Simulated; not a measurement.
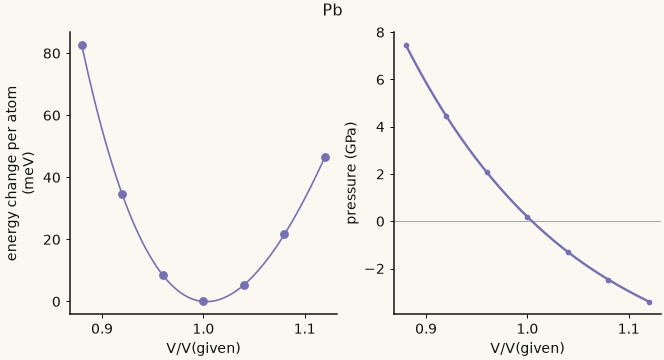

Plotted: energy change per atom and pressure against V/V(given) for Pb, space group Pm-3m (No. 221).

Cell as given: a = 3.211 Å, b = 3.211 Å, c = 3.211 Å, α = 90.00°, β = 90.00°, γ = 90.00°; 1 atom.

Method: plane-wave DFT, scalar-relativistic PAW made under PBE with cores redone for the functional, no dispersion; the given relaxed cell is scaled uniformly, energy at zero smearing counts from the unscaled cell, pressure at the given Fermi-Dirac smearing is positive in compression. Level: r2SCAN, no spin polarisation.

```json
{"setting": "wave cutoff", "value": "500 eV"}
{"setting": "smearing width", "value": "0.1 eV"}
{"setting": "k mesh", "value": "11×11×11"}
```

V(given) is 33.10 Å³/atom.

The numbers behind the figure:

```
V/V(given)  energy change per atom (meV)  pressure (GPa)
      0.88                         82.66            7.46
      0.92                         34.48            4.45
      0.96                          8.49            2.07
      1.00                          0.00            0.19
      1.04                          5.34           -1.30
      1.08                         21.63           -2.47
      1.12                         46.56           -3.40
```

Cost: 7 timed runs behind this (r2SCAN equation of state) needed 3.2 to 6.4 s of wall time each (median 4.8 s), on one thread of Intel Xeon Platinum 8259CL (Skylake/Cascade Lake). Launch command: `dft run input.yaml --threads 1 --pin off --max-ram 3584MiB --backend cpu --events-out ev --progress --plain --runs-dir out`. The hosts were shared, and the program was a development build.
